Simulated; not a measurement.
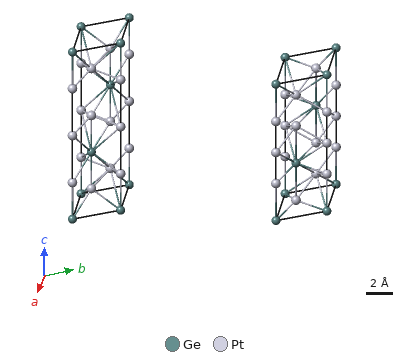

Two geometries of solid GePt3 (a generated structure, set up in R-3m) (coarse preliminary run), drawn at one scale. One is the start of a relaxation, the other its converged end. A ball-and-stick model of the conventional cell (3 times the calculation's cell), seen from a free direction. Lengths and directions refer to the drawn axes.

The calculation used DFT PBE, scalar-relativistic, plane waves, PAW. Settings: plane-wave cutoff 420 eV; k-point mesh 6 × 6 × 6; occupations gaussian; smearing width 0.1 eV; no spin polarisation; cell and atoms relaxed; force threshold 0.04 eV/Å; at most 70 steps.

Question: Which of the two is the end point?

Answer: The right one is the relaxed one. Over 8 accepted moves (10 points after the start) the energy falls by 2.378 eV per cell of the calculation. The largest force component goes from 2.7 to 0.037 eV/Å. The pressure goes from 20.13 to −0.07 GPa. The line search rejected the trial step at point 7 of the run, counted from 0. The SCF was repeated once at an unchanged geometry on a basis and grid sized afresh for the cell, which shifted the energy by 0.7 meV per cell of the calculation at most. The largest moves relative to the cell, 0.67 Å, are those of Pt atoms. Ge stays in place. The volume changes by −8.6 %, with a = b 4.029 → 4.263 Å (+5.8 %), c 15.160 → 12.379 Å (−18.3 %). Near-neighbour distances that change, for instance: Pt–Pt 2.456 → 2.789 Å, Ge–Pt 2.903 → 2.573 Å, Ge–Pt 3.434 → 3.211 Å, Ge–Pt 3.316 → 3.375 Å. Among the angles between lasting bonds that change: Pt–Ge–Pt 87.9° → 111.8°, Pt–Ge–Pt 92.1° → 68.2°, Ge–Pt–Ge 87.9° → 111.8°. The space group stays R-3m (No. 166). Cost: 27 s on 1 thread of Intel(R) Xeon(R) 6975P-C (Granite Rapids), on a shared host, peak memory 0.48 GiB.
